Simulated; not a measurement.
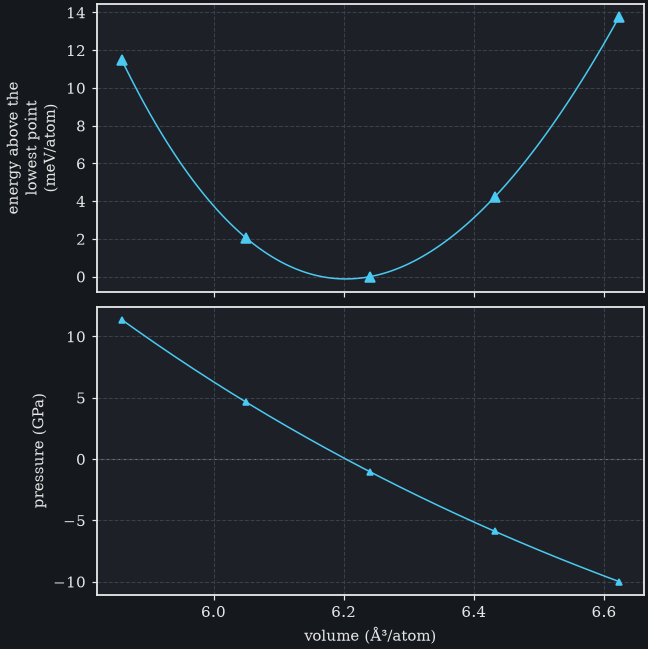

The figure shows the energy above the lowest point and pressure against volume for HO₂, space group Fm-3m (No. 225) (one of a set of cubic test structures, which need not be the stable phase).

Computed with a development build: equation of state of a cubic crystal from periodic Kohn-Sham density functional theory without spin, third-order Birch-Murnaghan fit to the free energies; pressure corrected for the finite basis. Level: r2SCAN.

| setting | value |
| --- | --- |
| structure type | fluorite |
| atoms in cell | 3 |
| space group number | 225 |
| lattice centring | face-centred primitive |
| k mesh | 14×14×14 |
| occupation method | Fermi–Dirac |
| occupation width | 0.1 eV |
| wave cutoff | 1050 eV |
| datasets | hand-made PAW |
| density tolerance | 1e−09 eV |
| bands | 11 |
| density cutoff ratio | 5 |
| search for lower states | default |
| xc grid level | 2 |

Q: What equilibrium volume and bulk modulus follow from the curve?

A: A third-order Birch–Murnaghan fit gives V0 = 6.20 Å³/atom, B0 = 176 GPa and B′ = 4.3.

Q: Read off the course of the pressure.

A: It falls from 11.4 GPa at volume 5.8588 Å³/atom to −10.0 GPa at 6.6230 Å³/atom, and changes sign near 6.21 Å³/atom.

Note: cubic model structure, not the ambient form.

The computed values:

```json
{"volume (Å³/atom)": "5.8588", "energy above the lowest point (meV/atom)": "11.5", "pressure (GPa)": "11.4"}
{"volume (Å³/atom)": "6.0498", "energy above the lowest point (meV/atom)": "2.1", "pressure (GPa)": "4.6"}
{"volume (Å³/atom)": "6.2409", "energy above the lowest point (meV/atom)": "0.0", "pressure (GPa)": "-1.1"}
{"volume (Å³/atom)": "6.4319", "energy above the lowest point (meV/atom)": "4.2", "pressure (GPa)": "-5.9"}
{"volume (Å³/atom)": "6.6230", "energy above the lowest point (meV/atom)": "13.8", "pressure (GPa)": "-10.0"}
```
